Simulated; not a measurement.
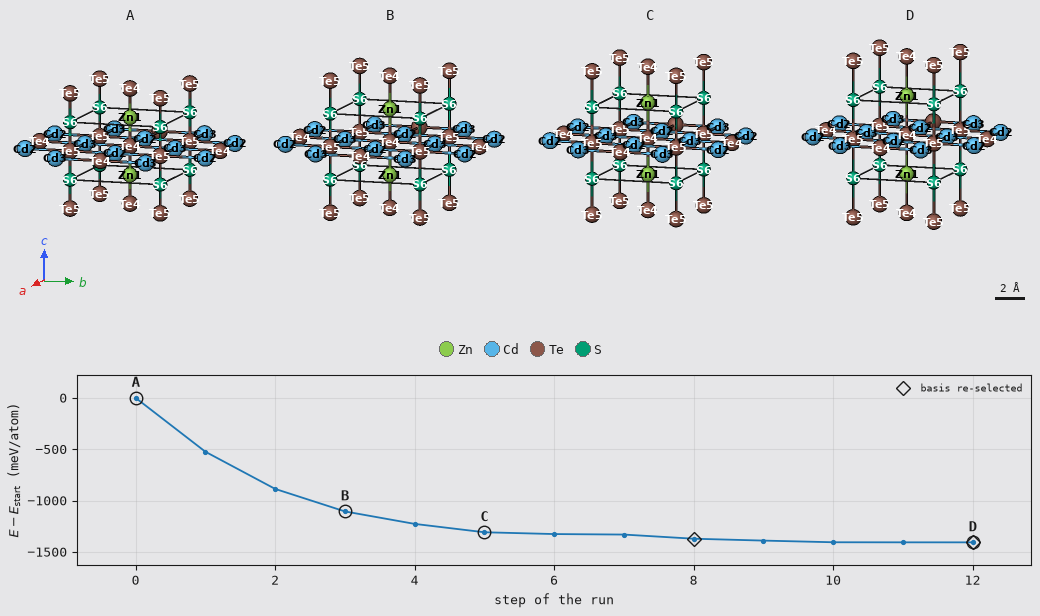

Frames of a relaxation of solid ZnCd$_{2}$Te$_{2}$S (a generated structure, set up in P4/mmm) (coarse preliminary run), marked on the history of the run. Style: ball-and-stick. Shown: the cell of the calculation, slightly off an axis.

The calculation used DFT PBE, scalar-relativistic, plane waves, PAW. Settings: plane-wave cutoff 420 eV; k-point mesh 4 × 4 × 4; occupations gaussian; smearing width 0.1 eV; no spin polarisation; cell and atoms relaxed; force threshold 0.04 eV/Å; at most 70 steps.

Question: Describe the path.

Answer: The energy falls by 1407 meV per atom in 10 accepted moves (12 points after the start). All forces vanish by symmetry, so only the cell relaxes. The pressure goes from 24.83 to 0.02 GPa. At 2 points the geometry stayed and the basis and grid were re-selected for the new cell (energy shift of 40.4 meV per atom at most each time). No atom moves by more than 0.005 Å relative to the cell. The drawn cell changes as follows: a = b 6.618 → 5.916 Å (−10.6 %), c 4.070 → 5.529 Å (+35.8 %); the volume changes by +8.5 %. Near-neighbour distances that change, for instance: Zn1–Te4 2.035 → 2.765 Å, Te5–S6 2.035 → 2.765 Å, Cd2–Te4 3.309 → 2.958 Å. The space group stays P4/mmm (No. 123). Cost: 6.4 min on 1 thread of Intel(R) Xeon(R) Processor @ 2.50GHz (Skylake/Cascade Lake) (shared host), peak memory 0.58 GiB. Energy changes below include the shifts from bases selected anew. From step 0 to 3: volume +13.6 %, energy −1106 meV per atom. From step 3 to 5: volume −4.7 %, energy −203 meV per atom. From step 5 to 12: volume +0.3 %, energy −98.2 meV per atom.

Limits of the set-up: the k-point mesh may be coarse for a cell with partly filled bands.
